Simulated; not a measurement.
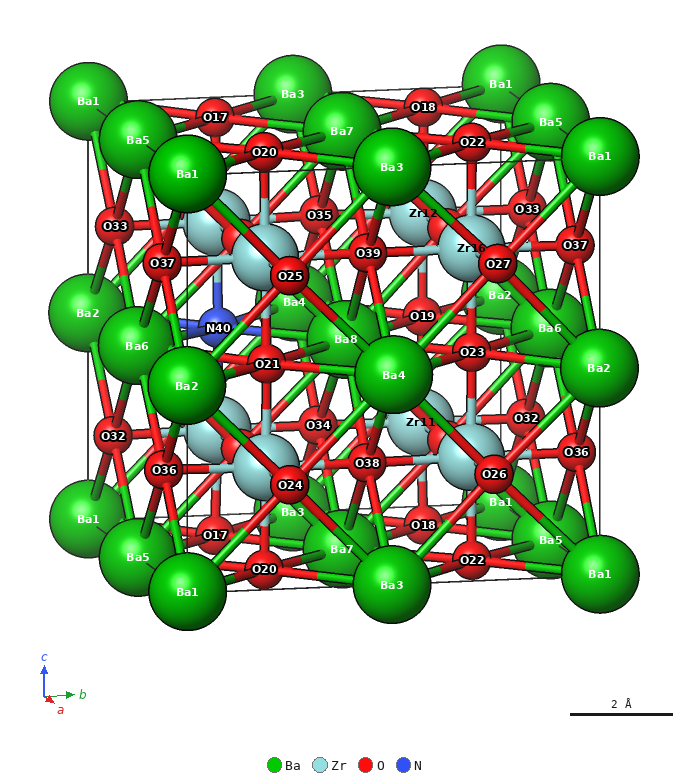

Fig. 1: The input geometry of run A (ball-and-stick view of the cell of the calculation, seen slightly off an axis; atoms are numbered from 1 in the order of the input).

**Two runs on Ba$_{8}$Zr$_{8}$O$_{23}$N**

System: Ba$_{8}$Zr$_{8}$O$_{23}$N (defect cell, 40 atoms in the cell).
Method of run A: DFT, PBEsol, PAW, plane waves.

Text and figures count atoms from 1; the logs count them from 0 in places.

Input, run A:
```yaml
crystal:
  lattice:
    - [8.361961, 0.000000, 0.000000]
    - [0.000000, 8.361961, 0.000000]
    - [0.000000, 0.000000, 8.361961]
  atoms:
    - { symbol: Ba, position: [0.000737, 0.001143, 0.003412] }
    - { symbol: Ba, position: [0.996101, 0.000161, 0.496063] }
    - { symbol: Ba, position: [0.998779, 0.496845, 0.999306] }
    - { symbol: Ba, position: [0.998392, 0.501088, 0.501542] }
    - { symbol: Ba, position: [0.500856, 0.001200, 0.998512] }
    - { symbol: Ba, position: [0.501122, 0.999032, 0.505809] }
    - { symbol: Ba, position: [0.498856, 0.495953, 0.997513] }
    - { symbol: Ba, position: [0.499818, 0.504779, 0.498945] }
    - { symbol: Zr, position: [0.250083, 0.253520, 0.250498], spin: 0.333 }
    - { symbol: Zr, position: [0.251018, 0.251249, 0.747363], spin: 0.333 }
    - { symbol: Zr, position: [0.249982, 0.745676, 0.247816] }
    - { symbol: Zr, position: [0.256333, 0.749905, 0.749334] }
    - { symbol: Zr, position: [0.749183, 0.251200, 0.247177] }
    - { symbol: Zr, position: [0.748126, 0.249149, 0.749435] }
    - { symbol: Zr, position: [0.746979, 0.748273, 0.250711] }
    - { symbol: Zr, position: [0.748225, 0.749260, 0.749817] }
    - { symbol: O, position: [0.249698, 0.247790, 0.997633] }
    - { symbol: O, position: [0.248438, 0.753258, 0.000955] }
    - { symbol: O, position: [0.254141, 0.749171, 0.501647] }
    - { symbol: O, position: [0.745849, 0.247560, 0.001910] }
    - { symbol: O, position: [0.755604, 0.251282, 0.496220] }
    - { symbol: O, position: [0.749539, 0.750061, 0.003959] }
    - { symbol: O, position: [0.745435, 0.750745, 0.500866] }
    - { symbol: O, position: [0.996450, 0.249661, 0.248324] }
    - { symbol: O, position: [0.002620, 0.247801, 0.750016] }
    - { symbol: O, position: [0.997708, 0.744491, 0.252864] }
    - { symbol: O, position: [0.000954, 0.752604, 0.757554] }
    - { symbol: O, position: [0.502138, 0.249134, 0.249062] }
    - { symbol: O, position: [0.499307, 0.250825, 0.751126] }
    - { symbol: O, position: [0.498174, 0.749945, 0.247715] }
    - { symbol: O, position: [0.497759, 0.750326, 0.755334] }
    - { symbol: O, position: [0.250939, 0.000564, 0.246505] }
    - { symbol: O, position: [0.247485, 0.004989, 0.746801] }
    - { symbol: O, position: [0.248379, 0.497495, 0.250507] }
    - { symbol: O, position: [0.246485, 0.500601, 0.753178] }
    - { symbol: O, position: [0.751387, 0.002992, 0.251824] }
    - { symbol: O, position: [0.752382, 0.999325, 0.747872] }
    - { symbol: O, position: [0.749834, 0.495812, 0.247473] }
    - { symbol: O, position: [0.749707, 0.497420, 0.749674] }
    - { symbol: N, position: [0.245157, 0.256549, 0.493712], spin: 0.333 }
  symmetry: { detect: false }
kpoints:
  mp_grid: { grid: [1, 1, 1], shift: [0.25, 0.25, 0.25] }
hamiltonian:
  xc: pbesol
magnetization:
  spin_polarized: true
scf:
  occupations: { method: fermi_dirac, width: 0.01 }
relax:
  f_tol: 0.03
  max_steps: 80
  escape_saddle: false
  adjacent_minimum: "off"
output:
  forces: true
  eigenvalues: true
  populations: true
```

Command:
```bash
dft run in.yaml --threads 8 --pin off --max-ram 17100MiB --runs-dir r --events-out ev --progress --plain
```

Hardware: 8 threads of Intel Xeon, 18 GiB of memory available, shared host.

Output, shortened to warnings, some set-up lines, iterations and results (run A):
```
Basis set: ecut = 420 eV, 11459 PW (Γ), exchange–correlation on 120×120×120 points (8 copies of the dense FFT grid, shifted against one another)
Symmetry: 1 space group operations
k-points: 1
Initial density: superposition of atomic densities (chi_scale 0.1, normalization cell, long waves kept (reshape's long-wave potential 0.09 eV rms))
[...]
SCF iter   1: F=—  HF=-93277.530986 eV  |F-HF|=—  |Δ(HF+E_count)|=         —  Δρ=3.27e-2 (↑3.05e-2 ↓3.27e-2)  dr2=1.76e1  dr2_m=1.12e-1  M=1.000 μB ∫|m|=1.035 μB  β_m=0.30  …
SCF iter   2: F=—  HF=-93277.120451 eV  |F-HF|=—  |Δ(HF+E_count)|=   4.11e-1  Δρ=1.81e-2 (↑1.65e-2 ↓1.81e-2)  dr2=5.84e0  dr2_m=9.47e-2  M=1.000 μB ∫|m|=1.037 μB  β_m=0.45  …
SCF iter   3: F=—  HF=-93278.086835 eV  |F-HF|=—  |Δ(HF+E_count)|=   9.66e-1  Δρ=8.20e-3 (↑7.41e-3 ↓8.20e-3)  dr2=1.37e0  dr2_m=2.83e-2  M=1.000 μB ∫|m|=1.060 μB  β_m=0.60  …
SCF iter   4: F=—  HF=-93278.150975 eV  |F-HF|=—  |Δ(HF+E_count)|=   6.41e-2  Δρ=3.07e-3 (↑2.21e-3 ↓3.07e-3)  dr2=1.13e-1  dr2_m=4.10e-3  M=1.000 μB ∫|m|=1.135 μB  β_m=0.64  …
SCF iter   5: F=—  HF=-93278.198578 eV  |F-HF|=—  |Δ(HF+E_count)|=         —  Δρ=1.65e-3 (↑1.23e-3 ↓1.65e-3)  dr2=3.56e-2  dr2_m=1.28e-3  M=1.000 μB ∫|m|=1.142 μB  β_m=0.64  …
[... 34 lines ...]
SCF iter   7: F=—  HF=-93278.677172 eV  |F-HF|=—  |Δ(HF+E_count)|=   7.29e-8  Δρ=4.65e-6 (↑2.42e-6 ↓4.65e-6)  dr2=1.71e-7  dr2_m=2.60e-8  M=1.000 μB ∫|m|=1.126 μB  β_m=0.90  …
SCF iter   8: F=-93278.677172 eV  HF=-93278.677172 eV  |F-HF|=4.67e-8  |Δ(HF+E_count)|=   1.36e-8  Δρ=1.95e-6 (↑1.63e-6 ↓1.95e-6)  dr2=5.87e-8  dr2_m=3.03e-9  M=1.000 μB …
SCF iter   9: F=-93278.677172 eV  HF=-93278.677172 eV  |F-HF|=2.50e-8  |Δ(HF+E_count)|=   2.68e-9  Δρ=1.30e-6 (↑1.12e-6 ↓1.30e-6)  dr2=2.89e-8  dr2_m=6.32e-10  M=1.000 μB …
SCF 10 converged in 9 iterations: F = -93278.677172 eV  dr2 = 2.89e-8
relax step  10: F+E_penalty+E_count = -93278.67717219 eV  Δ(F+E_penalty+E_count) = -1.057e-3 eV  max|allowed force component| = 1.404e-2 eV/Å  Δτ_max = 0.0104 Å  (9 SCF …
SCF converged after 9 iterations
Magnetization: 1.0000 μB (160.0000 up, 159.0000 down)
Absolute magnetization: 1.1270 μB (∫|ρ↑−ρ↓|, with the PAW one-centre terms)
Spin contamination: 0.0043 ħ² per cell (⟨S²⟩ above its minimum at these occupations)
Per-site moments (μB) at R_I (Å): [(0.0002116393670157099, 1.1456582878160413), (0.0004506933561952868, 1.141864119796187), (0.0003194068194020801, 1.148740884891236), (0.01727483156452473, 1.1407340176185712), (0.000318774631140489, 1.1215108385882078), (0.0028154672905644266, 1.1570831544189246), …
Free energy (F): -93278.677172 eV
Harris-Foulkes:  -93278.677172 eV  (|F-HF|=2.50e-8)
Internal energy: -93278.677172 eV  (E = F + TS)
E sigma→0 (E₀):  -93278.677172 eV
Fermi energy:    10.475826 eV
--- Per-component energies (eV) ---
  E_band       = -726.341883
  E_kinetic    = 8205.065653
  E_local      = -15229.797874  (includes V_loc(G=0)·N_el)
  E_nonlocal   = 2238.683954
  E_hartree    = 5354.015731
  E_xc         = -4388.012013
  E_vxc        = -4878.674751  (∫ρ·V_xc dr)
  E_paw        = -67936.781024  (= ΣΔE_a)
  E_vpaw       = -1769.713994  (= ΣTr[D̂ρ^β])
  E_aug_tail   = 0.056677  (compensation charges beyond the density's cutoff)
  E_ewald      = -21525.285227
  E_core_change = 3.376949  (= ΣΔE_core)
  E_smearing   = -0.000000  (= −TS)
  E_closure    = -0.000000  (closes the sum)
  Σ components = -93278.677172   (vs F -93278.677172, Δ=0.00e0)
--- Forces (eV/Å), atoms counted from 1 ---
  atom   1  Ba     0.00753495     0.00013528    -0.00130912
  atom   2  Ba     0.00203302     0.00712777    -0.00205109
  atom   3  Ba    -0.00163437    -0.00381668    -0.00556772
  atom   4  Ba     0.00073400    -0.00481363     0.00067564
  atom   5  Ba    -0.00354577    -0.00866648    -0.00148482
  atom   6  Ba    -0.00720073    -0.00481056    -0.00507670
  atom   7  Ba     0.00660668     0.00833537    -0.00272035
  atom   8  Ba    -0.00749036     0.00665754    -0.00100778
  atom   9  Zr     0.01091433    -0.01334942     0.00492167
  atom  10  Zr     0.00636971    -0.00789904     0.00492417
  atom  11  Zr     0.00759980    -0.00050486    -0.00833707
  atom  12  Zr     0.00264755    -0.00473676    -0.00162265
  atom  13  Zr    -0.00483937    -0.00829826    -0.00339106
  atom  14  Zr    -0.00046869     0.00257885    -0.00721842
  atom  15  Zr    -0.00791240    -0.00262983     0.00346622
  atom  16  Zr     0.00473305    -0.01306751    -0.01336219
  atom  17  O     -0.00546413    -0.00184039    -0.00083718
  atom  18  O      0.00919602     0.00251447     0.00776527
  atom  19  O     -0.00902628    -0.00070554     0.00519102
[...]
```

The input of run B differs as follows (lines with − go, lines with + come):
```diff
-    - { symbol: Zr, position: [0.250083, 0.253520, 0.250498], spin: 0.333 }
-    - { symbol: Zr, position: [0.251018, 0.251249, 0.747363], spin: 0.333 }
+    - { symbol: Zr, position: [0.250083, 0.253520, 0.250498], spin: 0.667 }
+    - { symbol: Zr, position: [0.251018, 0.251249, 0.747363], spin: 0.667 }
-    - { symbol: N, position: [0.245157, 0.256549, 0.493712], spin: 0.333 }
+    - { symbol: N, position: [0.245157, 0.256549, 0.493712], spin: 0.667 }
+total_charge: 1
+  charged_corrections: { epsilon: 40 }
```

What does this change do to the results?

The total energies belong to different systems, so their difference says nothing on which is more stable or more accurate. A charged cell is computed with a uniform neutralising background, so its energy and pressure depend on the cell and aren't those of a real crystal.

Output, shortened to warnings, some set-up lines, iterations and results (run B):
```
Basis set: ecut = 420 eV, 11459 PW (Γ), exchange–correlation on 120×120×120 points (8 copies of the dense FFT grid, shifted against one another)
Symmetry: 1 space group operations
k-points: 1
Initial density: superposition of atomic densities (chi_scale 0.1, normalization cell, long waves kept (reshape's long-wave potential 0.09 eV rms))
[...]
SCF iter   1: F=—  HF=-93288.156057 eV  |F-HF|=—  |Δ(HF+E_count)|=         —  Δρ=3.35e-2 (↑2.82e-2 ↓3.35e-2)  dr2=1.53e1  dr2_m=2.76e-1  M=2.000 μB ∫|m|=2.053 μB  β_m=0.30  …
SCF iter   2: F=—  HF=-93287.490999 eV  |F-HF|=—  |Δ(HF+E_count)|=   6.65e-1  Δρ=1.94e-2 (↑1.63e-2 ↓1.94e-2)  dr2=5.28e0  dr2_m=1.83e-1  M=2.000 μB ∫|m|=2.052 μB  β_m=0.47  …
SCF iter   3: F=—  HF=-93288.052325 eV  |F-HF|=—  |Δ(HF+E_count)|=   5.61e-1  Δρ=8.37e-3 (↑7.26e-3 ↓8.37e-3)  dr2=1.24e0  dr2_m=3.87e-2  M=2.000 μB ∫|m|=2.080 μB  β_m=0.58  …
SCF iter   4: F=—  HF=-93288.231866 eV  |F-HF|=—  |Δ(HF+E_count)|=   1.80e-1  Δρ=3.01e-3 (↑2.47e-3 ↓3.01e-3)  dr2=1.25e-1  dr2_m=4.39e-3  M=2.000 μB ∫|m|=2.224 μB  β_m=0.60  …
SCF iter   5: F=—  HF=-93288.227993 eV  |F-HF|=—  |Δ(HF+E_count)|=         —  Δρ=1.54e-3 (↑1.43e-3 ↓1.54e-3)  dr2=3.22e-2  dr2_m=1.07e-3  M=2.000 μB ∫|m|=2.252 μB  β_m=0.60  …
[... 35 lines ...]
SCF iter   5: F=—  HF=-93288.982994 eV  |F-HF|=—  |Δ(HF+E_count)|=   5.31e-7  Δρ=7.41e-6 (↑5.83e-6 ↓7.41e-6)  dr2=8.53e-7  dr2_m=3.22e-8  M=2.000 μB ∫|m|=2.219 μB  β_m=0.60  …
SCF iter   6: F=—  HF=-93288.982994 eV  |F-HF|=—  |Δ(HF+E_count)|=   7.12e-8  Δρ=2.86e-6 (↑2.71e-6 ↓2.86e-6)  dr2=1.57e-7  dr2_m=3.19e-9  M=2.000 μB ∫|m|=2.219 μB  β_m=0.62  …
SCF iter   7: F=-93288.982994 eV  HF=-93288.982994 eV  |F-HF|=8.35e-9  |Δ(HF+E_count)|=   2.68e-9  Δρ=1.06e-6 (↑9.60e-7 ↓1.06e-6)  dr2=2.05e-8  dr2_m=3.67e-10  M=2.000 μB …
SCF 10 converged in 7 iterations: F = -93288.982994 eV  dr2 = 2.05e-8
relax step  10: F+E_penalty+E_count = -93288.98299419 eV  Δ(F+E_penalty+E_count) = -1.168e-4 eV  max|allowed force component| = 2.481e-2 eV/Å  Δτ_max = 0.0051 Å  (7 SCF …
SCF converged after 7 iterations
Magnetization: 2.0000 μB (160.0000 up, 158.0000 down)
Absolute magnetization: 2.2203 μB (∫|ρ↑−ρ↓|, with the PAW one-centre terms)
Spin contamination: 0.0097 ħ² per cell (⟨S²⟩ above its minimum at these occupations)
Per-site moments (μB) at R_I (Å): [(0.0007125827667510249, 1.1604415571677935), (0.007801614704448082, 1.1569912679170955), (0.0008265347954287245, 1.149734981097168), (0.010312387854717926, 1.166650612007158), (0.0003493806040427473, 1.1446377692292338), (0.0025327609514518945, 1.158408262486583), …
Free energy (F): -93288.982994 eV
Harris-Foulkes:  -93288.982994 eV  (|F-HF|=8.35e-9)
Internal energy: -93288.982994 eV  (E = F + TS)
E sigma→0 (E₀):  -93288.982994 eV
Fermi energy:    10.004713 eV
--- Per-component energies (eV) ---
  E_band       = -738.955678
  E_kinetic    = 8187.112420
  E_local      = -15259.880783  (includes V_loc(G=0)·N_el)
  E_nonlocal   = 2236.858241
  E_hartree    = 5364.680842
  E_xc         = -4377.414144
  E_vxc        = -4864.819048  (∫ρ·V_xc dr)
  E_paw        = -67934.882919  (= ΣΔE_a)
  E_vpaw       = -1767.640569  (= ΣTr[D̂ρ^β])
  E_aug_tail   = 0.056571  (compensation charges beyond the density's cutoff)
  E_ewald      = -21508.890171
  E_core_change = 3.376949  (= ΣΔE_core)
  E_smearing   = -0.000000  (= −TS)
  E_closure    = 0.000000  (closes the sum)
  E_deformation_potential = 20.735592  (in the stress; not in F)
  Σ components = -93288.982994   (vs F -93288.982994, Δ=0.00e0)
--- Forces (eV/Å), atoms counted from 1 ---
  atom   1  Ba     0.00442502    -0.00526384    -0.00508277
  atom   2  Ba    -0.00419300     0.00855029     0.00609803
  atom   3  Ba    -0.00189616     0.00699751    -0.00070016
  atom   4  Ba    -0.00388359    -0.00910691     0.00084978
  atom   5  Ba    -0.00515762    -0.00723582     0.00071390
  atom   6  Ba     0.00165990    -0.00045172    -0.00109807
  atom   7  Ba     0.00131477     0.00892989     0.00146494
  atom   8  Ba     0.00036949     0.00090444    -0.00023318
  atom   9  Zr     0.00075148     0.00563852     0.01830911
  atom  10  Zr    -0.00087329    -0.00410201    -0.02480672
  atom  11  Zr     0.01800850    -0.00666101    -0.00340512
  atom  12  Zr     0.00814999     0.00203045    -0.00016848
  atom  13  Zr    -0.00039153     0.00669228     0.01331766
  atom  14  Zr    -0.00210206     0.00186251    -0.01920964
  atom  15  Zr    -0.01650687    -0.00739513     0.00100913
  atom  16  Zr    -0.00235661    -0.00065010    -0.00115447
  atom  17  O      0.00243626     0.00158564     0.00193854
  atom  18  O     -0.00269420    -0.00050932     0.00237815
[...]
```

The two runs side by side:

| quantity | run A | run B |
| --- | --- | --- |
| outcome | converged | converged |
| free energy per atom (eV) | −2331.9669 | −2332.2246 |
| largest force (eV/Å) | 0.019 | 0.025 |
| irreducible k-points | 1 | 1 |

For both runs: The k-point mesh is coarse for a cell of this size, so the results may not be converged.
